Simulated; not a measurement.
System: layered hexagonal BN, space group P6_3/mmc, 4 atoms in the cell, relaxed with r2SCAN; a = 2.501 Å, c = 6.893 Å (hexagonal axes). Starting point: PBE, built-in PAW set, no spin polarisation, no spin-orbit coupling, 6×6×2 k mesh, 420 eV cutoff, fixed occupations. Many-body step: G0W0 with empty bands 111, screening cutoff 120 eV and frequency treatment contour deformation.

In PBE the smallest gap over these k points is 4.34 eV, with direct gaps of 4.66 eV at H, 4.86 eV at M and 4.86 eV at K.

### What does G0W0 give?

Over the k points that were corrected, the smallest gap goes from 4.34 eV in PBE (H to M) to 5.89 eV in G0W0 (H to M), a change of +1.55 eV (+35 %). Counted from the valence top, the lowest empty level moves by +1.68 eV at H, +1.55 eV at M and +1.72 eV at K; over the 10 points that were corrected the shifts run from +1.06 to +1.74 eV: a spread of 0.68 eV on a mean of 1.50 eV, so one scissor shift doesn't describe this level. Only two empty levels a point were corrected, so a higher one could drop under them. The top filled level also moves against the valence top, by −0.26 eV at (0.00, 0.17, −0.50). Down to 2.2 eV under the top, the filled levels drop by about 0.12 eV more for each eV of depth, so the valence band is stretched by about 12 %.

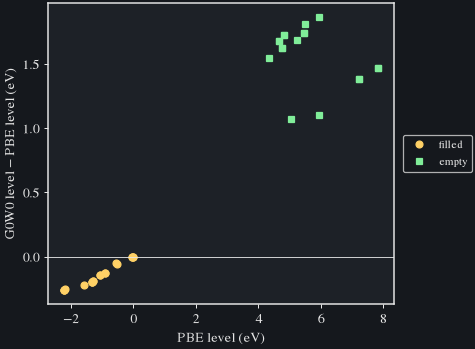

Change of each level from PBE to G0W0 against its PBE energy, both sets counted from their own valence top. Levels over 8 eV under the top or 5 eV above the conduction bottom aren't drawn.

| k point | PBE direct gap (eV) | G0W0 direct gap (eV) |
| --- | --- | --- |
| H | 4.66 | 6.34 |
| M | 4.86 | 6.46 |
| K | 4.86 | 6.59 |

The k mesh is coarse (spacing up to 0.48 Å⁻¹), so the values aren't converged. Bands, cutoffs and mesh are finite, so these values aren't at the basis limit.

Run time: the run behind this (4 atoms in its input) took 40 s of wall time on 2 threads of Intel Xeon at 2.5 GHz (Skylake/Cascade Lake), with a peak memory of 0.33 GiB. Command: `dft run input.yaml --threads 2 --pin off --max-ram 2211MiB --backend cpu --events-out ev --progress --plain --runs-dir out`. The host was shared, and the program was a development build.
